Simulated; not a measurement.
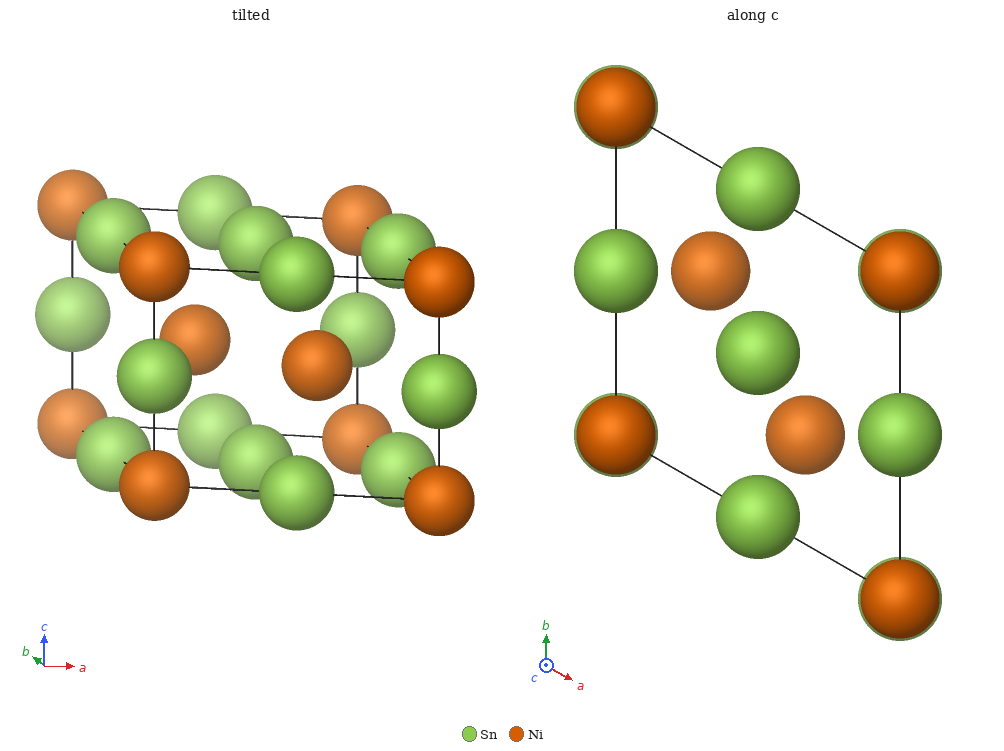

The image is a spheres-only drawing of a crystal, viewed slightly off an axis and along the c axis. The parallelepiped is the unit cell. Cell: a = 5.97 Å, b = 5.97 Å, c = 4.56 Å, α = 90.00°, β = 90.00°, γ = 120.00°.

Origin of the cell: a random cell made by a generator, so it need not be a real form of the compound. Earlier steps of the study may have refined or changed the cell and positions. The program was used for an electronic-structure calculation on it.

Notes on the structure:

Chemical formula Ni3Sn4. Within 0.01 Å the space group is P6/mmm (No. 191), primitive hexagonal. The cell comprises 1 formula unit: 3 Ni, 4 Sn.

Computational set-up: DFT PBE, scalar-relativistic, plane waves, PAW, 420 eV cutoff, a 6×6×8 grid in reciprocal space, Gaussian smearing of 0.1 eV, no spin polarisation (a spin-restricted run, not always the ground state).

What is the band gap, if any?

No gap: in this calculation bands cross the Fermi level.

What are the atomic charges by Bader's partition?

Ni -0.49 to -0.21 e; Sn +0.15 to +0.47 e.

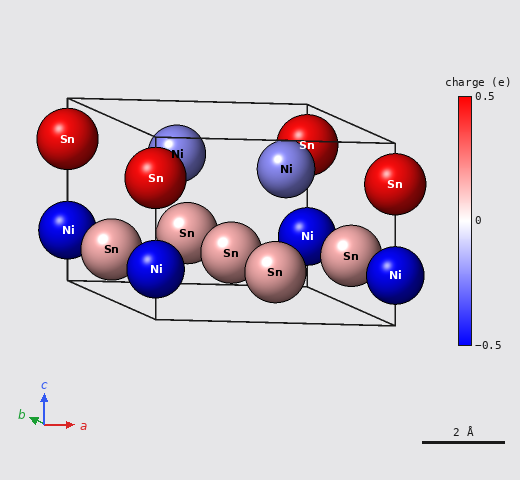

The atoms coloured by those charges. The run's cell of 7 atoms is drawn, so axes and origin can differ from the first picture.

Is this the optimised geometry for these settings?

Yes. All forces vanish to within 0.01 eV/Å. The pressure is 0.0 GPa, close to zero.

Timing: the PBE single point behind this (7 atoms in its input) took 60 s of wall time on 4 threads of Arm Neoverse V1, with a peak memory of 1.1 GiB. The command was `dft run input.yaml --threads 4 --pin off --max-ram 8192MiB --backend cpu --events-out ev --progress --plain --runs-dir out`. The host was shared, so the time is rough. The program was a development build.
